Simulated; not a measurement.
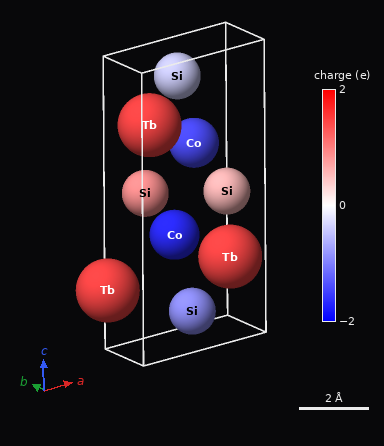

Structure drawing (spheres-only), viewed slightly off an axis. Lines trace the edges of the cell (the run's own, in a reduced setting). The atoms of this TbCoSi₂ cell are coloured by their Bader charge.

Electronic-structure method: unnamed code, DFT, PAW plane waves, r2SCAN. Parameters: plane-wave cutoff 500 eV, k-points about 0.37 Å⁻¹ apart, Fermi-Dirac smearing of 0.1 eV, no spin polarisation (a spin-restricted run, not always the ground state). The pressure of the cell is 11 GPa.

Q: Interpret the colouring.

A: Most positive: Tb; most negative: Co. Charges: about Tb +1.4 e; Co -1.6 to -1.4 e; Si -0.8 to +0.8 e.

Provenance: a known structure type with the cell strained and the atoms shaken on purpose; not relaxed. A calculation with the program used it as input.

At this level of theory the cell isn't at rest (compressed, at 11 GPa and force components up to 4.0 eV/Å), so its distances can differ from those at equilibrium, the more so the softer the solid.

Run time: the run behind this (8 atoms in its input) needed 8.1 min of wall time on one thread (processor not recorded). The program was a development build.
